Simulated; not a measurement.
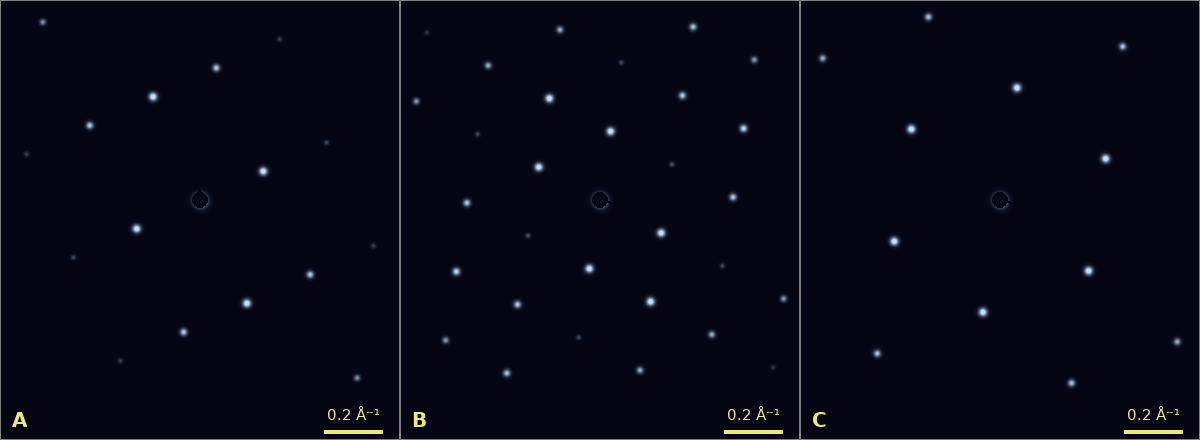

The patterns are kinematic simulations for 300 kV electrons (no multiple scattering; isotropic B = 0.5 Å²).

All three come from BiTe, space group F-43m (No. 216), a = 7.12 Å. Structure: the input geometry of an electronic-structure calculation (not necessarily at equilibrium); the starting structure was generated, so it need not be a known form of this composition.

```
Bi Te
1.0
     7.12151    0.00000    0.00000
     0.00000    7.12151    0.00000
     0.00000    0.00000    7.12151
Bi Te
4 4
Direct
  0.00000 0.00000 0.00000
  0.00000 0.50000 0.50000
  0.50000 0.00000 0.50000
  0.50000 0.50000 0.00000
  0.25000 0.25000 0.75000
  0.25000 0.75000 0.25000
  0.75000 0.25000 0.25000
  0.75000 0.75000 0.75000
```

**Assign the zone axes [110], [111], [211] to A, B and C.**

A is [211]: rectangular net of -1 1 1 at d = 4.11 Å and 0 -2 2 at d = 2.52 Å, at 90.0°. B is [110]: centred rectangular net of -1 1 -1 at d = 4.11 Å and -1 1 1 at d = 4.11 Å, at 70.5°. C is [111]: hexagonal net of -2 2 0 at d = 2.52 Å and -2 0 2 at d = 2.52 Å, at 60.0°.

Cost: the PBEsol single point behind this (2 atoms in its input) needed 3.8 s (wall time) on 4 threads (processor not recorded). The program was a development build.
